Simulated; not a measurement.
# Band-structure calculation of ZrSi₂O₆

ZrSi₂O₆ (9 atoms in the cell), computed with DFT PBE, scalar-relativistic, plane waves, PAW, no spin polarisation.

The structure was made by a generator, so it may or may not be a known phase. Figures and captions count atoms from 1; the log counts them from 0 in places.

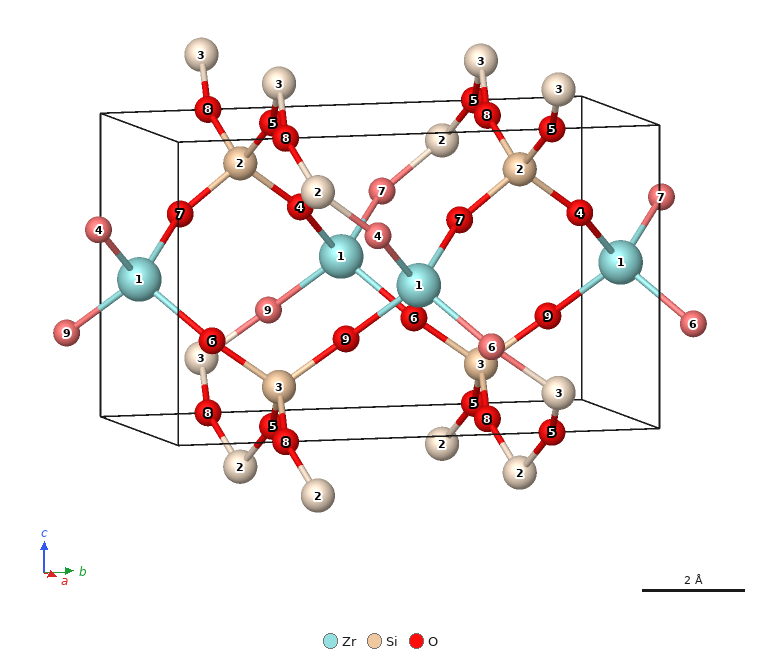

Figure 1. The structure (ball-and-stick view of the cell 2 times as large as that of the calculation, set on its symmetry axes, seen slightly off an axis; neighbours outside the cell are drawn fainter; atoms are numbered from 1 in the order of the input). An atom can appear more than once, as a periodic image.

The input
```yaml
crystal:
  lattice:
    - [2.60598, -4.980666, 0.0]
    - [2.60598, 4.980666, 0.0]
    - [0.0, 0.0, 6.040304]
  atoms:
    - { symbol: Zr, position: [0.5, 0.5, 0.5] }
    - { symbol: Si, position: [0.0, 0.5, 0.844763] }
    - { symbol: Si, position: [0.5, 0.0, 0.155237] }
    - { symbol: O, position: [0.823367, 0.587428, 0.689607] }
    - { symbol: O, position: [0.223267, 0.776733, 0.0] }
    - { symbol: O, position: [0.587428, 0.823367, 0.310393] }
    - { symbol: O, position: [0.176633, 0.412572, 0.689607] }
    - { symbol: O, position: [0.776733, 0.223267, 0.0] }
    - { symbol: O, position: [0.412572, 0.176633, 0.310393] }
basis:
  ecutwfc: 420
kpoints:
  mp_grid: { grid: [6, 6, 4] }
  band_path:
    path:
      - [[0.0, 0.0, 0.0], [-0.5, 0.5, 0.0], [-0.31843958, 0.68156042, 0.0]]
      - [[0.31843958, 0.31843958, 0.0], [0.0, 0.0, 0.0], [0.0, 0.0, 0.5], [0.31843958, 0.31843958, 0.5]]
      - [[-0.31843958, 0.68156042, 0.5], [-0.5, 0.5, 0.5], [-0.5, 0.5, 0.0]]
      - [[0.0, 0.0, 0.0], [0.0, 0.5, 0.0], [0.0, 0.5, 0.5], [0.0, 0.0, 0.5], [-0.5, 0.5, 0.5]]
    npoints: 14
hamiltonian:
  xc: pbe
scf:
  occupations: { method: gaussian, width: 0.02 }
  n_extra_bands: 22
output:
  forces: true
  stress: true
  eigenvalues: true
  populations: true
  dos: { projected: true, de: 0.02, nscf_kmesh: { grid: [9, 9, 6] } }
  bader: true
  write_density: true
  write_potential: true
  elf: true
  volumetric_format: npy
```

Machine: 4 threads of Arm Neoverse V2, 24 GiB of memory available, shared host.

Launch command:
```bash
dft run input.yaml --threads 4 --pin off --max-ram 8192MiB --backend cpu --events-out ev --progress --plain --runs-dir out
```

Log
```
scf.n_extra_bands = 22 over 28 filled bands (N_el = 56.0): the run solves 50 bands
Engine: dft, aarch64-unknown-linux-gnu
Pseudopotentials: kind: paw
Pseudopotential: Zr, paw, valence charge 12, recommended cutoff 420 eV (normal), Zr.paw
Pseudopotential: Si, paw, valence charge 4, recommended cutoff 420 eV (normal), Si.paw
Pseudopotential: O, paw, valence charge 6, recommended cutoff 420 eV (normal), O.paw
Functional definition: PBE
  parameter kappa = 0.804
  parameter beta = 0.06672455060314922
  exchange = pbe_x(kappa = kappa, mu = beta*pi^2/3)
  correlation = pbe_c(beta = beta)
Crystal: 9 atoms, lattice volume = 156.800 Å³
Basis set: ecut = 420 eV, 3077 PW (Γ), exchange–correlation on 80×80×90 points (8 copies of the dense FFT grid, shifted against one another)
Bands: 50, of which v1, the nominal top of the filled ones, is band 28 counted from 1 (27 counted from 0)
Symmetry: 4 space group operations
Space group: C222 (ITA 21), of the structure as read, at distance tolerance 5.4e-5 Å
k-points: 39 of 144 (time reversal used)
Non-local potential: Zr, projectors of the file, l = 0: 3, l = 1: 2, l = 2: 2, l = 3: 2
Non-local potential: Si, projectors of the file, l = 0: 2, l = 1: 2, l = 2: 2
Non-local potential: O, projectors of the file, l = 0: 2, l = 1: 2, l = 2: 1
PAW form: soft (Blöchl's): semilocal exchange-correlation on the pseudo side does not see the compensation charge
PAW one-centre angular grid: Zr, 590 points (default); XC on 64 Gauss nodes
PAW one-centre angular grid: Si, 110 points (default); XC on 64 Gauss nodes
PAW one-centre angular grid: O, 110 points (default); XC on 64 Gauss nodes
Initial density: superposition of atomic densities (neutral atoms: chi_scale 0, normalization atom), corrected by the library's trained network
Initial wavefunctions: pseudopotential atomic-orbital guess
Functional: x = pbe(κ = 0.804, μ = 0.2195149727645171), c = pbe(β = 0.06672455060314922)
SCF iter   1: F=—  HF=-8871.510638 eV  |F-HF|=—  |Δ(HF+E_count)|=         —  Δρ=1.94e-3  dr2=9.70e-3  ethr=1.77e-3  ⟨swp⟩=6.0  Hψ=9212  notcnv=0  defer=215
preconditioner: auto → Resta (q_TF=auto, 2.298 Å⁻¹)  ε∞=2.3  [insulator: Δε(μ)=5.020 eV  Ē_g=18.801 eV  σ=0.020 eV  W_gap=1.00  n_scr=26 (ndim 8)  ℏωp=21.8 eV  f_vac=0.269  D(μ)=0.00/eV (n_scr^D=0)  ε∞_Penn≈2.3]
SCF iter   2: F=—  HF=-8871.512320 eV  |F-HF|=—  |Δ(HF+E_count)|=   1.68e-3  Δρ=9.50e-4  dr2=1.06e-3  ethr=1.73e-5  ⟨swp⟩=2.0  Hψ=3607  notcnv=0  defer=606
SCF iter   3: F=—  HF=-8871.513009 eV  |F-HF|=—  |Δ(HF+E_count)|=   6.89e-4  Δρ=4.59e-4  dr2=3.05e-4  ethr=1.89e-6  ⟨swp⟩=2.0  Hψ=2214  notcnv=0  defer=606
SCF iter   4: F=—  HF=-8871.513332 eV  |F-HF|=—  |Δ(HF+E_count)|=   3.23e-4  Δρ=1.87e-4  dr2=5.74e-5  ethr=5.45e-7  ⟨swp⟩=2.0  Hψ=2217  notcnv=0  defer=606
SCF iter   5: F=—  HF=-8871.513403 eV  |F-HF|=—  |Δ(HF+E_count)|=   7.14e-5  Δρ=4.77e-5  dr2=3.95e-6  ethr=1.03e-7  ⟨swp⟩=2.0  Hψ=1978  notcnv=0  defer=606
SCF iter   6: F=—  HF=-8871.513408 eV  |F-HF|=—  |Δ(HF+E_count)|=   5.26e-6  Δρ=3.31e-5  dr2=1.26e-6  ethr=7.06e-9  ⟨swp⟩=2.0  Hψ=2280  notcnv=0  defer=606
SCF iter   7: F=-8871.513409 eV  HF=-8871.513408 eV  |F-HF|=6.66e-8  |Δ(HF+E_count)|=   5.48e-8  Δρ=5.78e-6  dr2=4.68e-8  ethr=1.79e-10  ⟨swp⟩=17.0  Hψ=16144  notcnv=0
SCF 1 converged in 7 iterations: F = -8871.513409 eV  dr2 = 4.68e-8
  greatest PAW one-centre occupation: 0.996 electrons in one spin orbital (limit 2), on the Zr atom at site 0 (counted from 0), in its partial waves of l = 0
```

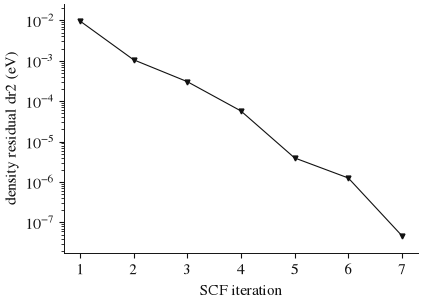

Figure 2. Convergence of the self-consistent field: density residual dr2 against the SCF iteration. The residual falls at every step.

```
NSCF: frozen V_eff on 158 k-points
NSCF: frozen V_eff on 100 k-points
SCF converged after 7 iterations
Free energy (F): -8871.513409 eV
Harris-Foulkes:  -8871.513408 eV  (|F-HF|=6.66e-8)
Internal energy: -8871.513409 eV  (E = F + TS)
E sigma→0 (E₀):  -8871.513409 eV
Fermi energy:    4.008323 eV
--- Per-component energies (eV) ---
  E_band       = -460.204069
  E_kinetic    = 1486.441594
  E_local      = -4523.484413  (includes V_loc(G=0)·N_el)
  E_nonlocal   = 411.912955
  E_hartree    = 1660.260574
  E_xc         = -717.416563
  E_vxc        = -852.591532  (∫ρ·V_xc dr)
  E_paw        = -4931.213112  (= ΣΔE_a)
  E_vpaw       = -303.019223  (= ΣTr[D̂ρ^β])
  E_aug_tail   = 0.015299  (compensation charges beyond the density's cutoff)
  E_ewald      = -2258.029743
  E_smearing   = -0.000000  (= −TS)
  E_closure    = 0.000000  (closes the sum)
  Σ components = -8871.513409   (vs F -8871.513409, Δ=0.00e0)
--- Forces (eV/Å), atoms counted from 1 ---
  atom   1  Zr    -0.00000000    -0.00000000    -0.00000000
  atom   2  Si    -0.00000000    -0.00000000     0.00074411
  atom   3  Si     0.00000000     0.00000000    -0.00074411
  atom   4  O      0.00055583     0.00198174    -0.00295454
  atom   5  O      0.00000000     0.00452086     0.00000000
  atom   6  O      0.00055583    -0.00198174     0.00295454
  atom   7  O     -0.00055583    -0.00198174    -0.00295454
  atom   8  O     -0.00000000    -0.00452086    -0.00000000
  atom   9  O     -0.00055583     0.00198174     0.00295454
  max |Σ_I F_I| component: 4.34e-17 eV/Å
--- Stress (GPa, compression-positive) ---
       -0.014952       0.000000      -0.000000
        0.000000       0.042440       0.000000
       -0.000000       0.000000       0.002365
  P = ⅓ Tr σ = 0.0100 GPa (0.100 kbar)
--- Band table (eV; the first three rows and the last of 39) ---
  k-point 0: bands = ["-45.5390", "-23.8939", "-23.8887", "-23.8876", "-17.1518", "-15.7302", "-15.3667", "-15.2133", "-14.7016", "-14.5979", "-6.6103", "-3.9506", "-3.3924", "-2.7507", "-2.6244", "-1.9475", "-1.1054", "-0.9380", "-0.6923", "-0.4883", "-0.2593", "-0.1948", "0.0479", "0.6833", "0.6886", "1.1348", "1.2546", "1.2572", "6.5342", "7.1195", "7.2863", "8.0555", "8.3712", "8.6179", "10.3013", "11.1471", "11.3755", "11.5586", "11.9711", "12.9787", "13.9039", "14.1860", "14.2691", "14.5291", "14.8362", "15.1782", "15.2481", "15.4106", "15.8207", "16.3012"]
  k-point 1: bands = ["-45.5390", "-23.8939", "-23.8890", "-23.8875", "-17.1212", "-15.7302", "-15.5982", "-15.0060", "-14.7084", "-14.5915", "-6.6350", "-3.9323", "-3.3286", "-2.8047", "-2.5734", "-2.0516", "-1.0000", "-0.8186", "-0.7109", "-0.6526", "-0.3510", "-0.0282", "0.0841", "0.0922", "0.9237", "1.1893", "1.3569", "1.4042", "6.8850", "7.1594", "7.3133", "7.9238", "8.3607", "8.4814", "9.5655", "11.2238", "11.3197", "11.7325", "12.2513", "12.9642", "13.7143", "13.7581", "14.1822", "14.5255", "14.5364", "14.7855", "15.6482", "15.6847", "15.9904", "16.3089"]
  k-point 2: bands = ["-45.5390", "-23.8939", "-23.8894", "-23.8875", "-17.0881", "-15.7314", "-15.7303", "-14.8995", "-14.7144", "-14.5857", "-6.6594", "-3.9130", "-3.2538", "-2.8674", "-2.5156", "-2.1517", "-0.8944", "-0.7851", "-0.6746", "-0.5622", "-0.4685", "-0.3846", "0.0357", "0.2441", "0.7424", "1.3915", "1.4552", "1.4762", "7.0813", "7.1919", "7.7907", "8.0830", "8.3037", "8.3453", "8.3552", "11.2152", "11.3614", "12.3254", "12.3807", "12.5592", "13.6206", "13.7257", "13.9944", "14.0254", "14.6219", "14.7013", "15.2143", "15.6302", "16.1185", "16.8547"]
  k-point 38: bands = ["-45.5390", "-23.8976", "-23.8950", "-23.8850", "-17.0965", "-15.7322", "-15.3433", "-15.0073", "-14.9611", "-14.6337", "-6.5926", "-3.9665", "-3.2038", "-3.0302", "-2.7953", "-2.1455", "-0.7226", "-0.6712", "-0.6483", "-0.3790", "-0.0301", "0.0538", "0.1217", "0.1530", "0.7031", "0.9514", "1.0687", "1.1466", "7.0283", "7.5772", "7.6322", "8.0821", "8.3417", "9.4469", "10.1188", "10.1904", "10.3133", "11.9887", "12.0082", "12.0648", "12.1189", "13.0609", "13.5520", "13.6298", "15.5753", "15.7930", "16.1086", "16.2445", "16.4839", "16.7970"]
--- Löwdin populations: 9 sites ---
  site symbol       q [e]
     0     Zr     10.3981
     1     Si      2.2560
     2     Si      2.2560
     3      O      6.7325
     4      O      6.8033
     5      O      6.7325
     6      O      6.7325
     7      O      6.8033
     8      O      6.7325
  spilling = 0.009877 (of n_electrons = 56.000000)
--- Bader charges: 9 sites ---
  site symbol  charge [e]  shift [e]
     0     Zr      2.5889     0.0030
     1     Si      3.2839     0.0108
     2     Si      3.2839     0.0108
     3      O     -1.4590     0.0021
     4      O     -1.6603     0.0052
     5      O     -1.4590     0.0021
     6      O     -1.4590     0.0021
     7      O     -1.6603     0.0052
     8      O     -1.4590     0.0021
  estimated error of the sums over rays = 4.4e-4 e
```

File bader_charges.tsv
```
# site	symbol	x_ang	y_ang	z_ang	partial_charge_e	electrons	volume_ang3	relative_density_drop	shared_charge_e	partial_wave_shift_e
# quadrature_error_electrons = 4.4e-4
0	Zr	2.6060	0.0000	3.0202	2.58893	37.41107	13.70	-	2.58893	0.00301
1	Si	1.3030	2.4903	5.1026	3.28386	10.71614	3.03	-	3.28386	0.01080
2	Si	1.3030	-2.4903	0.9377	3.28386	10.71614	3.03	-	3.28386	0.01080
3	O	3.6765	-1.1751	4.1654	-1.45899	9.45899	21.69	-	-1.45899	0.00206
4	O	2.6060	2.7566	0.0000	-1.66033	9.66033	19.80	-	-1.66033	0.00517
5	O	3.6765	1.1751	1.8749	-1.45899	9.45899	21.69	-	-1.45899	0.00206
6	O	1.5355	1.1751	4.1654	-1.45900	9.45900	21.69	-	-1.45900	0.00206
7	O	2.6060	-2.7566	0.0000	-1.66032	9.66032	19.80	-	-1.66032	0.00517
8	O	1.5355	-1.1751	1.8749	-1.45900	9.45900	21.69	-	-1.45900	0.00206
```

File populations.tsv
```
# site	symbol	l	j	q
# orbitals = lowdin
# n_electrons = 56.000000
# spilling = 0.009877
0	Zr	0_4S	-	1.965833
0	Zr	0_5S	-	0.289596
0	Zr	1_4P	-	5.960561
0	Zr	2_4D	-	2.182088
1	Si	0_3S	-	0.704241
1	Si	1_3P	-	1.551798
2	Si	0_3S	-	0.704241
2	Si	1_3P	-	1.551798
3	O	0_2S	-	1.662937
3	O	1_2P	-	5.069584
4	O	0_2S	-	1.598629
4	O	1_2P	-	5.204706
5	O	0_2S	-	1.662937
5	O	1_2P	-	5.069584
6	O	0_2S	-	1.662937
6	O	1_2P	-	5.069584
7	O	0_2S	-	1.598629
7	O	1_2P	-	5.204706
8	O	0_2S	-	1.662937
8	O	1_2P	-	5.069584
```

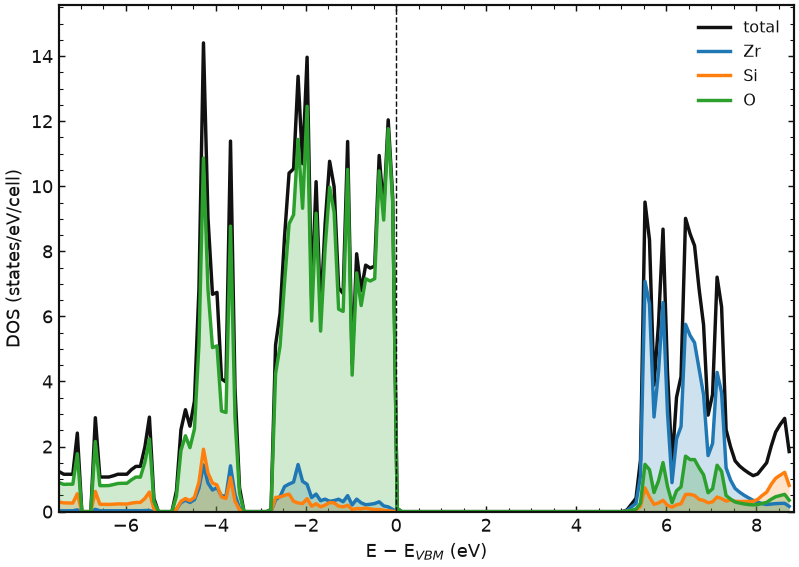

Figure 3. Density of states (projected on Löwdin-orthogonalised atomic shells), with energies from the valence-band top. There is a gap of 5.05 eV on the k-point mesh.

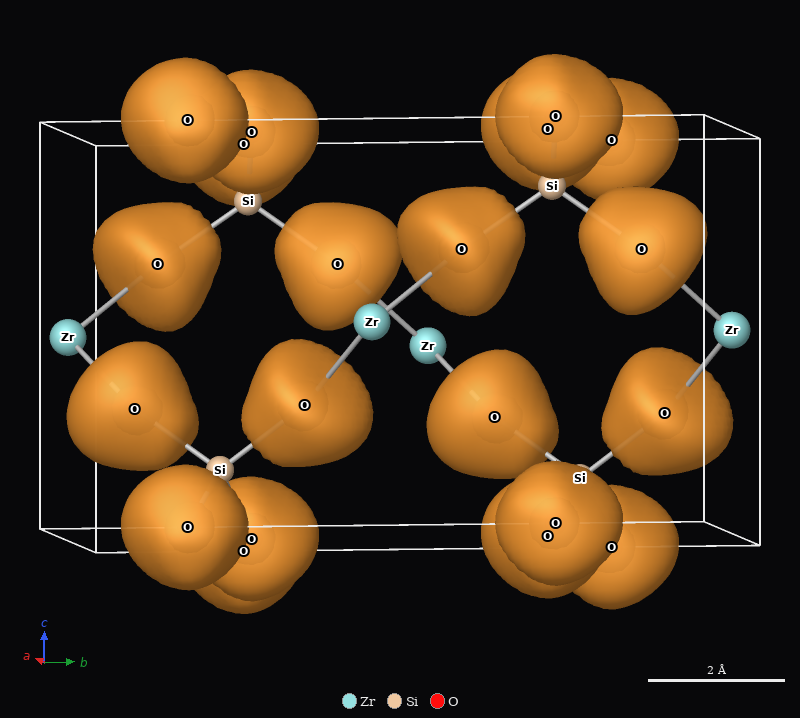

Figure 4. Isosurface of the electron localisation function at 0.7 (orange), seen at an oblique angle. Only the valence region is drawn (cores and ρ < 0.01 e/Å³ removed). Sticks mark near contacts. The outline is the cell set on symmetry axes. Values along some short contacts: Zr–O (1.96 Å): the ELF peaks at about 0.80 in the valence shell of O, 0.6 Å from its nucleus, and drops to about 0.25 between the two atoms. The plotted fields are those of the smooth pseudo-waves, so they aren't physical inside the PAW spheres.

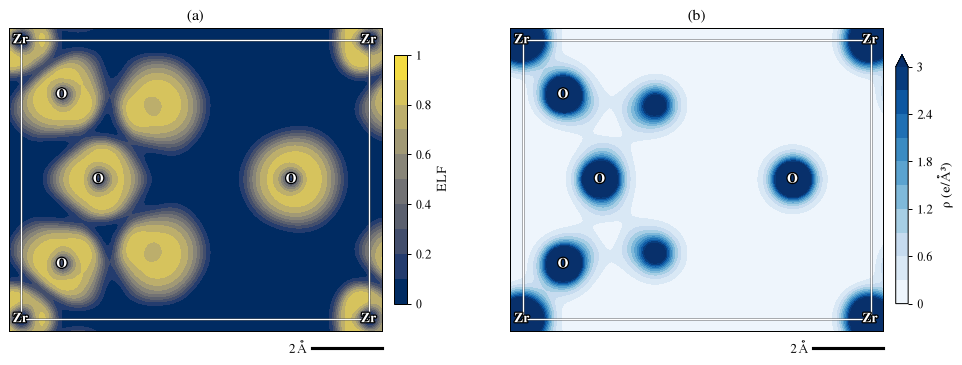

Figure 5. (a) electron localisation function; (b) valence electron density on the (101) plane of the conventional cell. Zr–O (1.96 Å): the density is about 0.91 e/Å³ at the midpoint; the ELF peaks at about 0.80 in the valence shell of O, 0.6 Å from its nucleus, and drops to about 0.25 between the two atoms. Away from the nuclei the density in this plane falls to 0.004 e/Å³ at its lowest. The strong features right at Zr lie inside the PAW spheres (semicore, d or f shells) and say nothing about bonding.

Results in brief

- outcome: converged
- space group (tolerance 0.01 Å): C222 (21)
- electrons treated: 56
- free energy: −8871.5134 eV
- Fermi energy: 4.008 eV
- gap on the k-point mesh: 5.05 eV
- gap on the band path: 5.05 eV
- pressure: 0.01 GPa
- largest force (length of the vector): 0.005 eV/Å
- wall time: 55 s (CPU time 3.6 min)
- peak memory: 0.97 GiB
